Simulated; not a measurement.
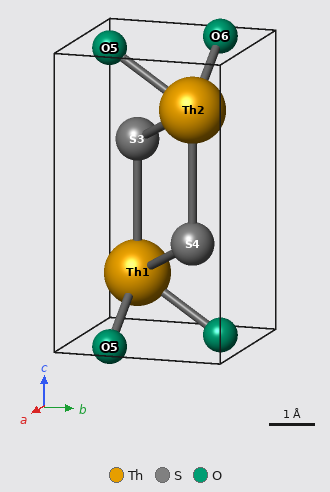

Fig. 1: The structure as given in the input (ball-and-stick view of the cell of the calculation, seen slightly off an axis; atoms are numbered from 1 in the order of the input).

# What a change does: single-point calculation on ThSO

System: ThSO (P4/nmm, 6 atoms in the cell).
Method of run 1: DFT, RPBE, plane waves, PAW, no spin polarisation.

The structure is a generated one, with these elements put on the sites of a known structure type; it need not be a known phase. Text and figures count atoms from 1; the logs count them from 0 in places.

**Input file, run 1**
```yaml
crystal:
  lattice:
    - [3.943409, 0.0, 0.0]
    - [0.0, 3.943409, 0.0]
    - [0.0, 0.0, 6.890169]
  atoms:
    - { symbol: Th, position: [0.25, 0.25, 0.18955] }
    - { symbol: Th, position: [0.75, 0.75, 0.81045] }
    - { symbol: S, position: [0.25, 0.25, 0.6367] }
    - { symbol: S, position: [0.75, 0.75, 0.3633] }
    - { symbol: O, position: [0.75, 0.25, 0.0] }
    - { symbol: O, position: [0.25, 0.75, 0.0] }
  symmetry: { tolerance: 0.0003 }
kpoints:
  mp_grid: { grid: [5, 5, 3], shift: [0, 0, 0] }
magnetization:
  spin_polarized: false
scf:
  occupations: { method: fermi_dirac }
hamiltonian:
  pseudopotentials: { kind: paw }
  xc: rpbe
basis:
  ecutwfc: 500
output:
  forces: true
  stress: true
  eigenvalues: true
```

Command:
```bash
dft run input.yaml --threads 1 --pin off --max-ram 2560MiB --backend cpu --events-out ev --progress --plain --runs-dir out
```

Hardware: 1 thread of Arm Neoverse V2, 24 GiB of memory available, shared host.

**Output, shortened to warnings, some set-up lines, iterations and results (run 1)**
```
Basis set: ecut = 500 eV, 2697 PW (Γ), exchange–correlation on 60×60×108 points (8 copies of the dense FFT grid, shifted against one another)
Symmetry: 16 space group operations
k-points: 12 of 75
Initial density: superposition of atomic densities (neutral atoms: chi_scale 0, normalization atom), corrected by the library's trained network
[...]
SCF iter   1: F=—  HF=-29465.828093 eV  |F-HF|=—  |Δ(HF+E_count)|=         —  Δρ=4.92e-3  dr2=9.62e-3  ethr=1.77e-3  ⟨swp⟩=5.4  Hψ=1584  notcnv=0
SCF iter   2: F=—  HF=-29465.836180 eV  |F-HF|=—  |Δ(HF+E_count)|=   8.09e-3  Δρ=2.76e-3  dr2=2.54e-3  ethr=2.00e-5  ⟨swp⟩=2.2  Hψ=709  notcnv=0
SCF iter   3: F=—  HF=-29465.840565 eV  |F-HF|=—  |Δ(HF+E_count)|=   4.38e-3  Δρ=1.19e-3  dr2=1.19e-3  ethr=5.30e-6  ⟨swp⟩=2.1  Hψ=631  notcnv=0
SCF iter   4: F=—  HF=-29465.840519 eV  |F-HF|=—  |Δ(HF+E_count)|=   4.59e-5  Δρ=1.66e-4  dr2=2.36e-5  ethr=2.48e-6  ⟨swp⟩=2.1  Hψ=558  notcnv=0
SCF iter   5: F=—  HF=-29465.840593 eV  |F-HF|=—  |Δ(HF+E_count)|=   7.46e-5  Δρ=3.43e-5  dr2=1.35e-6  ethr=4.93e-8  ⟨swp⟩=2.0  Hψ=619  notcnv=0
SCF iter   6: F=-29465.840595 eV  HF=-29465.840595 eV  |F-HF|=1.23e-7  |Δ(HF+E_count)|=   1.66e-6  Δρ=1.03e-5  dr2=8.93e-8  ethr=2.08e-10  ⟨swp⟩=8.0  Hψ=2002  notcnv=0
SCF 1 converged in 6 iterations: F = -29465.840595 eV  dr2 = 8.93e-8
SCF converged after 6 iterations
Free energy (F): -29465.840595 eV
Harris-Foulkes:  -29465.840595 eV  (|F-HF|=1.23e-7)
Internal energy: -29465.840432 eV  (E = F + TS)
E sigma→0 (E₀):  -29465.840514 eV
Entropy (-TS):   -0.000163 eV (-0.027 meV/atom)
Fermi energy:    13.040798 eV
--- Per-component energies (eV) ---
  E_band       = 47.597052
  E_kinetic    = 1025.508751
  E_local      = -1852.326711  (includes V_loc(G=0)·N_el)
  E_nonlocal   = 465.872077
  E_hartree    = 652.536407
  E_xc         = -1126.816960
  E_vxc        = -724.779376  (∫ρ·V_xc dr)
  E_paw        = -25658.509117  (= ΣΔE_a)
  E_vpaw       = -171.748776  (= ΣTr[D̂ρ^β])
  E_aug_tail   = 0.002099  (compensation charges beyond the density's cutoff)
  E_ewald      = -2971.916325
  E_core_change = -0.190655  (= ΣΔE_core)
  E_smearing   = -0.000163  (= −TS)
  E_closure    = 0.000000  (closes the sum)
  Σ components = -29465.840595   (vs F -29465.840595, Δ=0.00e0)
--- Forces (eV/Å), atoms counted from 1 ---
  atom   1  Th     0.00000000     0.00000000     1.83175620
  atom   2  Th     0.00000000     0.00000000    -1.83175620
  atom   3  S      0.00000000     0.00000000     0.22287242
  atom   4  S      0.00000000     0.00000000    -0.22287242
  atom   5  O      0.00000000     0.00000000    -0.00000000
  atom   6  O      0.00000000     0.00000000     0.00000000
  max |Σ_I F_I| component: 3.05e-16 eV/Å
--- Stress (GPa, compression-positive) ---
        6.140117       0.000000       0.000000
        0.000000       6.140117       0.000000
        0.000000       0.000000       4.403271
  P = ⅓ Tr σ = 5.5612 GPa (55.612 kbar)
```

The input of run 2 differs as follows (lines with − go, lines with + come):
```diff
-  xc: rpbe
+  xc: r2scan
```

Predict how the results change.

The total energies belong to different methods, so their difference says nothing on which is more stable or more accurate. The pressure goes from 5.56 to 2.42 GPa. The largest force goes from 1.832 to 1.729 eV/Å. The functional changes from RPBE to r2SCAN. The SCF takes 7 iterations against 6. On the same kind of shared host run 2 took about 2.2 times as long.

**Output, shortened to warnings, some set-up lines, iterations and results (run 2)**
```
Basis set: ecut = 500 eV, 2697 PW (Γ), exchange–correlation on 120×120×216 points (64 copies of the dense FFT grid, shifted against one another)
Symmetry: 16 space group operations
k-points: 12 of 75
Initial density: superposition of atomic densities (neutral atoms: chi_scale 0, normalization atom), corrected by the library's trained network
[...]
SCF iter   1: F=—  HF=-29452.574690 eV  |F-HF|=—  |Δ(HF+E_count)|=         —  Δρ=1.23e-2  dr2=2.25e-1  dr2_τ=2.05e-1  ethr=1.77e-3  ⟨swp⟩=6.1  Hψ=1675  notcnv=0
SCF iter   2: F=—  HF=-29452.721597 eV  |F-HF|=—  |Δ(HF+E_count)|=   1.47e-1  Δρ=5.42e-3  dr2=2.04e-2  dr2_τ=5.98e-3  ethr=4.69e-4  ⟨swp⟩=3.3  Hψ=832  notcnv=0
SCF iter   3: F=—  HF=-29452.722144 eV  |F-HF|=—  |Δ(HF+E_count)|=   5.47e-4  Δρ=2.20e-3  dr2=3.07e-3  dr2_τ=3.52e-4  ethr=4.25e-5  ⟨swp⟩=2.9  Hψ=706  notcnv=0
SCF iter   4: F=—  HF=-29452.722961 eV  |F-HF|=—  |Δ(HF+E_count)|=   8.17e-4  Δρ=6.32e-4  dr2=2.15e-4  dr2_τ=3.48e-5  ethr=6.39e-6  ⟨swp⟩=2.1  Hψ=592  notcnv=0
SCF iter   5: F=—  HF=-29452.723059 eV  |F-HF|=—  |Δ(HF+E_count)|=   9.78e-5  Δρ=1.21e-4  dr2=1.15e-5  dr2_τ=7.79e-7  ethr=4.47e-7  ⟨swp⟩=2.4  Hψ=648  notcnv=0
SCF iter   6: F=—  HF=-29452.723061 eV  |F-HF|=—  |Δ(HF+E_count)|=   2.24e-6  Δρ=2.33e-5  dr2=6.17e-7  dr2_τ=5.47e-8  ethr=2.39e-8  ⟨swp⟩=2.0  Hψ=624  notcnv=0
SCF iter   7: F=-29452.723061 eV  HF=-29452.723061 eV  |F-HF|=7.52e-9  |Δ(HF+E_count)|=   2.42e-8  Δρ=3.85e-6  dr2=1.71e-8  dr2_τ=1.12e-9  ethr=2.08e-10  ⟨swp⟩=9.8  Hψ=1968  …
SCF 1 converged in 7 iterations: F = -29452.723061 eV  dr2 = 1.71e-8
SCF converged after 7 iterations
Free energy (F): -29452.723061 eV
Harris-Foulkes:  -29452.723061 eV  (|F-HF|=7.52e-9)
Internal energy: -29452.723026 eV  (E = F + TS)
E sigma→0 (E₀):  -29452.723043 eV
Entropy (-TS):   -0.000035 eV (-0.006 meV/atom)
Fermi energy:    12.976903 eV
--- Per-component energies (eV) ---
  E_band       = 16.887829
  E_kinetic    = 1026.652520
  E_local      = -1851.093398  (includes V_loc(G=0)·N_el)
  E_nonlocal   = 462.411732
  E_hartree    = 652.400889
  E_xc         = -1082.772834
  E_vxc        = -798.771274  (∫ρ·V_xc dr)
  E_paw        = -25688.419886  (= ΣΔE_a)
  E_vpaw       = -168.597375  (= ΣTr[D̂ρ^β])
  E_aug_tail   = 0.002094  (compensation charges beyond the density's cutoff)
  E_vtau       = 41.480704  (kinetic-family band-sum trace: ∫τ·v_τ [+ j·A + Jᵃ·Aᵃ] dr)
  E_ewald      = -2971.916325
  E_core_change = 0.012183  (= ΣΔE_core)
  E_smearing   = -0.000035  (= −TS)
  E_closure    = 0.000000  (closes the sum)
  Σ components = -29452.723061   (vs F -29452.723061, Δ=0.00e0)
--- Forces (eV/Å), atoms counted from 1 ---
  atom   1  Th     0.00000000     0.00000000     1.72858836
  atom   2  Th     0.00000000     0.00000000    -1.72858836
  atom   3  S      0.00000000     0.00000000     0.33851896
  atom   4  S      0.00000000     0.00000000    -0.33851896
  atom   5  O      0.00000000     0.00000000     0.00000000
  atom   6  O      0.00000000     0.00000000     0.00000000
  max |Σ_I F_I| component: 2.22e-16 eV/Å
--- Stress (GPa, compression-positive) ---
        3.073599       0.000000       0.000000
        0.000000       3.073599       0.000000
        0.000000       0.000000       1.109373
  P = ⅓ Tr σ = 2.4189 GPa (24.189 kbar)
```

**The two runs side by side**

| quantity | run 1 | run 2 |
| --- | --- | --- |
| outcome | converged | converged |
| free energy per atom (eV) | −4910.9734 | −4908.7872 |
| pressure (GPa) | 5.56 | 2.42 |
| largest force (eV/Å) | 1.832 | 1.729 |
| SCF iterations | 6 | 7 |
| irreducible k-points | 12 | 12 |
| plane waves at Γ | 2697 | 2697 |
| wall time (shared host) | 2.9 s | 6.5 s |

For both runs: Spin–orbit coupling is left out, which matters for Th. For run 1: The cell is under a pressure of 5.6 GPa at this level, so it is not at its volume of zero pressure.
